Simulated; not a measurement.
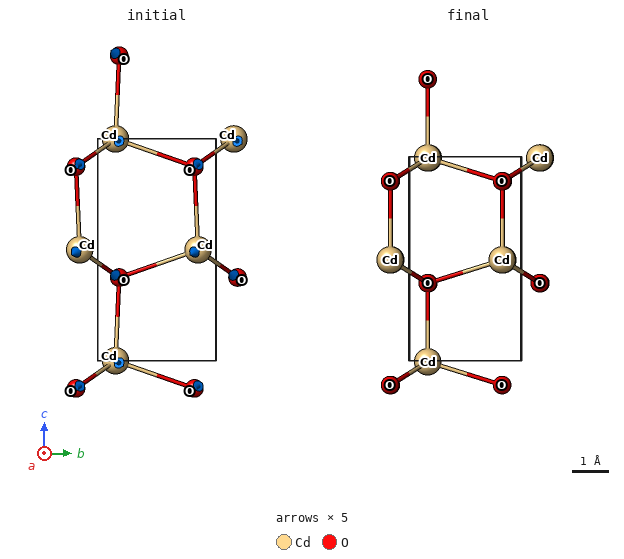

The structure of a crystal of CdO (a generated structure, set up in Cmc2_1) (coarse preliminary run) before (left) and after (right) a relaxation, at one scale. The blue arrows give the displacements (the part carried along by the change of the cell is left out), 5 times their true length.

The picture is a ball-and-stick view of the cell of the calculation, seen along the a axis.

Computed with an electronic-structure code, DFT PBE, scalar-relativistic, plane waves, PAW.

Input
```yaml
crystal:
  lattice:
    - [1.95091529, -3.33575496, 0.0]
    - [1.95091529, 3.33575496, 0.0]
    - [0.0, 0.0, 6.31166744]
  atoms:
    - { symbol: Cd, position: [0.848473, 0.151527, 0.99982703] }
    - { symbol: Cd, position: [0.151527, 0.848473, 0.49982703] }
    - { symbol: O, position: [0.18219, 0.81781, 0.87517297] }
    - { symbol: O, position: [0.81781, 0.18219, 0.37517297] }
basis:
  ecutwfc: 420
kpoints:
  mp_grid: { grid: [6, 6, 4] }
hamiltonian:
  xc: pbe
scf:
  occupations: { method: gaussian, width: 0.1 }
  lower_state_search: "off"
output:
  forces: true
  stress: true
  eigenvalues: true
relax:
  adjacent_minimum: "off"
  f_tol: 0.04
  max_steps: 70
  cell: { stress_tol: 0.4 }
```

Launched with:
```bash
dft run input.yaml --threads 1 --pin off --max-ram 2560MiB --backend cpu --events-out ev --progress --plain --runs-dir out
```

### What changed between the two?

After 4 accepted moves (6 points after the start) the energy has fallen by 0.648 eV per cell of the calculation. Largest force component: 0.15 eV/Å at the start, 0.0018 eV/Å at the end. Pressure: −11.45 GPa at the start and 0.00 GPa at the end. At 2 points the geometry stayed and the basis and grid were re-selected for the new cell (energy shift of 14.7 meV per cell of the calculation at most each time). The largest moves relative to the cell, 0.10 Å, are those of O3 and O4. O4 goes along [3 −3 1]. By element the largest moves are O 0.10 Å, Cd 0.10 Å. Cell: a = b 3.864 → 3.669 Å (−5.1 %), c 6.312 → 5.801 Å (−8.1 %), γ 119.4° → 120.0°. Volume −17.7 %. Some distances before and after: Cd1–O3 2.378 → 2.219 Å, Cd1–O4 2.378 → 2.238 Å. Among the angles between lasting bonds that change: O3–Cd2–O4 114.4° → 107.4°, Cd1–O4–Cd2 111.7° → 107.4°, Cd1–O4–Cd2 104.5° → 107.3°. The space group (tolerance 0.01 Å) goes from Cmc2_1 (No. 36) to P6_3mc (No. 186). Cost: 60 s on 1 thread of Arm Neoverse V1, on a shared host, peak memory 0.36 GiB.
